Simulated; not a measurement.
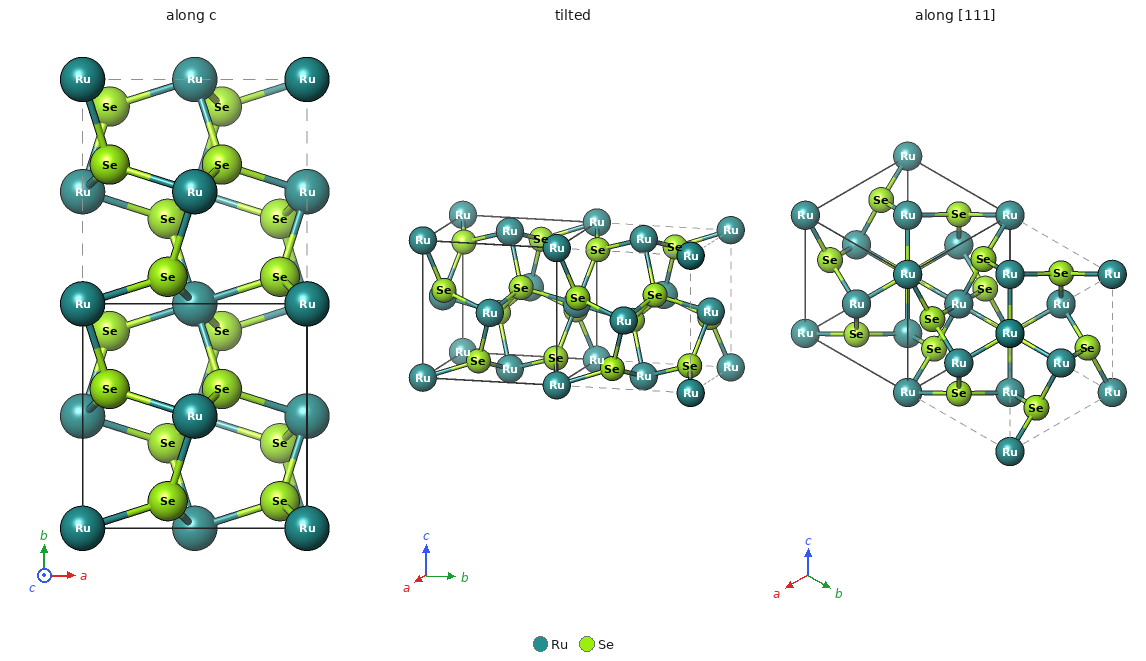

The figure gives a ball-and-stick picture of the atoms, viewed along the c axis, slightly off an axis and along [111]. A 1×2×1 array of cells is drawn; the conventional unit cell has the solid edges. Cell: a = 5.934 Å, b = 5.934 Å, c = 5.934 Å, α = 90.00°, β = 90.00°, γ = 90.00°.

Write a short crystallographic description.

The structure is one of RuSe$_{2}$. Space group Pa-3 (No. 205), lattice primitive cubic. It belongs to the family called pyrite. The cell comprises 4 formula units: 4 Ru, 8 Se. About every Ru there are six Se in a distorted octahedral arrangement at about 2.5 Å. About every Se there are three Ru and one Se in a distorted tetrahedral arrangement (about 2.5 Å to Ru, 2.5 Å to Se). The bonds build a three-dimensional framework.

Its origin is a structure as deposited in the Crystallography Open Database. Earlier steps of the study may have refined or changed the cell and positions. A calculation with the program used it as input.

Timing: the run behind this (12 atoms in its input) needed 3 min of wall time on one thread of Arm Neoverse V1. Launch command: `dft run input.yaml --threads 1 --pin off --max-ram 3072MiB --backend cpu --events-out ev --progress --plain --runs-dir out`. The host was shared with other jobs. The program was a development build.
